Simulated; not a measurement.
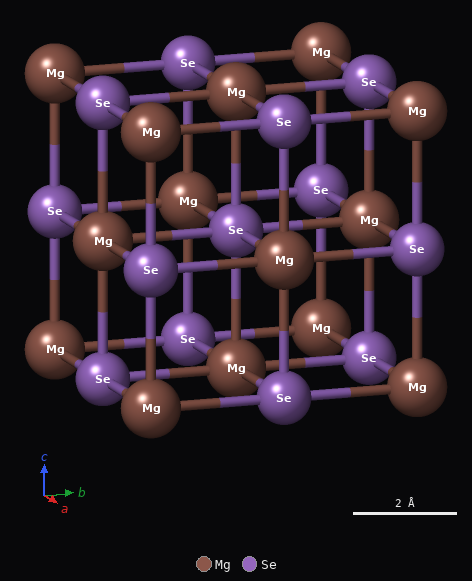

Normal modes of solid MgSe (a generated structure), space group Fm-3m (No. 225), at the zone centre. A ball-and-stick model of the conventional cell (4 times the calculation's cell), seen slightly off an axis. Lengths and directions refer to the drawn axes.

Computed with DFT PBE, scalar-relativistic, plane waves, PAW. Set-up: plane-wave cutoff 420 eV; k-point mesh 8 × 8 × 8; occupations fixed; no spin polarisation.

Frequencies are those without the non-analytic (LO–TO) term.

Question: List the optical modes.

Answer: The calculation's cell holds 2 atoms, so there are 3 optical modes, in 1 level. The optical modes span T₁u. No level is unstable.

```csv
level,symmetry,frequency (cm⁻¹),activity
1,T₁u,172,infrared-active
```

The modes drawn as arrows (one member of each degenerate set):

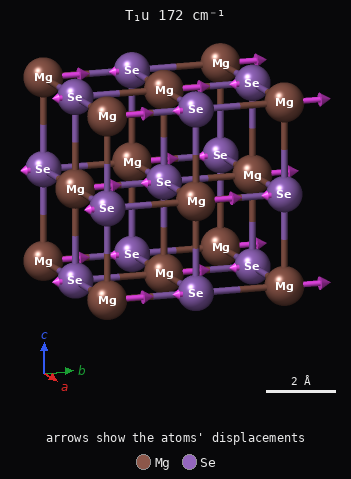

Run time: the PBE phonon run behind this took 6.1 min on one thread of Arm Neoverse V1, with a peak memory of 1 GiB. The host was shared with other jobs. The program was a development build.
